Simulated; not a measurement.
EuO

The calculation's input:

```
crystal:
  lattice:
    - [0.0, 2.58049672, 2.58049672]
    - [2.58049672, 0.0, 2.58049672]
    - [2.58049672, 2.58049672, 0.0]
  atoms:
    - { symbol: Eu, position: [0.5, 0.5, 0.5], spin: 7.29 }
    - { symbol: O, position: [0.0, 0.0, 0.0] }
basis:
  ecutwfc: 420
kpoints:
  mp_grid: { grid: [10, 10, 10] }
hamiltonian:
  xc: pbe
scf:
  occupations: { method: gaussian, width: 0.05 }
  lower_state_search: "off"
output:
  forces: true
  stress: true
  eigenvalues: true
  populations: true
  hubbard: { sites: [{ species: Eu, l: f }] }
  write_density: true
  write_potential: true
  elf: true
  volumetric_format: npy
magnetization:
  spin_polarized: true
relax:
  adjacent_minimum: "off"
  f_tol: 0.005
  max_steps: 80
  cell: { stress_tol: 0.05 }
```

Launched as:

```sh
dft run input.yaml --threads 8 --pin off --max-ram 14336MiB --backend cpu --events-out ev --progress --plain --runs-dir out
```

Below, planes, directions and counts refer to the conventional cell (a = 5.06 Å, b = 5.06 Å, c = 5.06 Å, α = 90.00°, β = 90.00°, γ = 90.00°).

The fields are those of the run's last geometry, not of the input's.

Space group Fm-3m; a generated structure, not necessarily the stable one; built by placing these elements on a known structure type; no Hubbard U on the f states and no spin–orbit coupling; spin-polarised.

Computed with DFT PBE, scalar-relativistic, plane waves, PAW.

The density is the valence pseudo-density of a PAW calculation; it isn't the true density close to the nuclei.

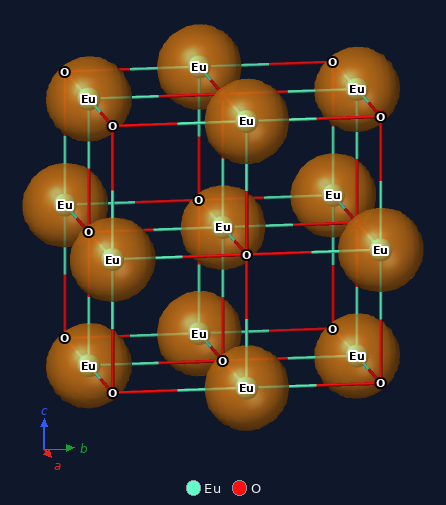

Figure 1. Isosurface of the spin density (up minus down) at +0.5 e/Å³ (orange), seen slightly off an axis. Sticks mark near contacts.

> Which atoms carry the moments, and with what signs?

The largest spin moments sit on Eu: +6.6 μB (×4) in one cell of 8 atoms, with smaller moments on other sites: O (up to −0.08 μB): parallel main moments, as the calculation's own cell holds one site of this kind. The cell of the calculation (2 atoms) carries 6.9 μB of net spin moment.

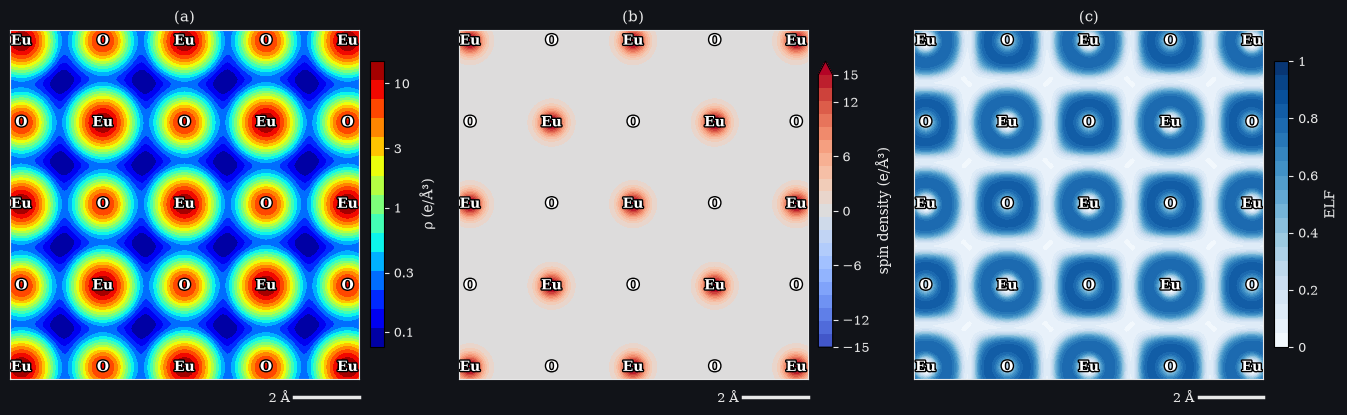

Figure 2. (a) valence pseudo-density; (b) spin density (up minus down); (c) ELF on the (001) plane of the conventional cell.

> Read the bonding off the picture.

The section cuts through Eu and O sites. Eu–O (2.53 Å): ρ at the midpoint is about 0.3 e/Å³; the ELF is about 0.10 at the midpoint: no shared electron pair shows on this line. Between the atoms the lowest density in this plane is 0.08 e/Å³. The features right at Eu lie inside the PAW spheres, where the map follows smoothed inner orbitals and isn't to be read closely.

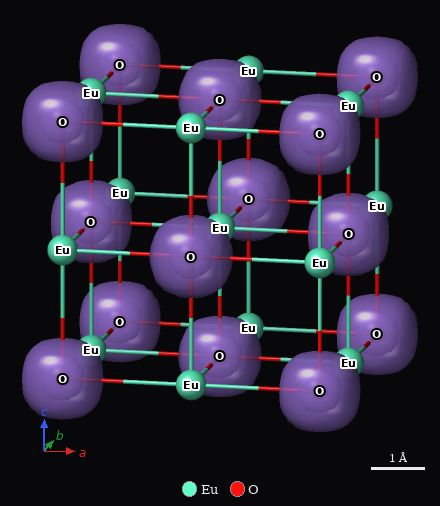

Figure 3. Isosurface of the ELF at 0.75 (purple), seen slightly off an axis. Only the valence region is drawn (cores and ρ < 0.01 e/Å³ removed). Sticks mark near contacts.

> What do the ELF domains correspond to?

At this value the surface marks out four regions wrapped around O (the valence shell of each), counted in one cell of 8 atoms. Any copies at cell faces, edges or corners count once.

> Does the calculation give a band gap?

It has no gap at the Fermi level in this calculation; for some compounds with open d or f shells that is a failure of the functional, or of the magnetic order tried, and not a property.

Cost: the PBE cell relaxation behind this (2 atoms in its input) took 4.8 s on 8 threads of Arm Neoverse V2, with a peak memory of 0.39 GiB. The host was shared with other jobs. The program was a development build.
